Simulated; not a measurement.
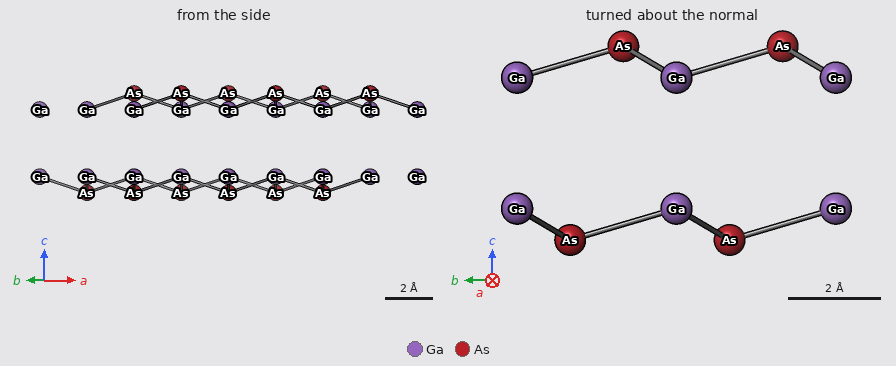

A ball-and-stick picture of a periodic slab, seen from the side and turned about the normal. The surface normal points up in side views; the vacuum is left out. 3×2 cells are drawn in the plane, with atoms at the edges repeated.

The cell holds 2 Ga, 2 As.

With which atoms do the two faces end?

Answer. The top face ends in As, the bottom face in As. The two faces are alike.

What is its extent along the surface normal?

Answer. About 4.2 Å from the lowest to the highest atom.

Write the layer sequence, upper face first.

Answer. Four planes: As / Ga / Ga / As.

How are the atoms coordinated and connected?

Answer. Around each Ga lie three As in a trigonal pyramidal arrangement at about 2.4 Å. Each As atom has three Ga in a trigonal pyramidal arrangement at about 2.4 Å around it. The contacts within bonding distance build GaAs layers parallel to the surface.

The starting point was a structure type filled with these elements by a generator (whether the compound takes this form wasn't checked). The structure drawn was relaxed with the program, DFT PBE, scalar-relativistic, plane waves, PAW.

Run time: the PBE cell relaxation behind this (4 atoms in its input) took 4.2 min of wall time on one thread of Arm Neoverse N1, with a peak memory of 0.72 GiB. Command: `dft run input.yaml --threads 1 --pin off --max-ram 2560MiB --backend cpu --events-out ev --progress --plain --runs-dir out`. The host was shared, and the program was a development build.
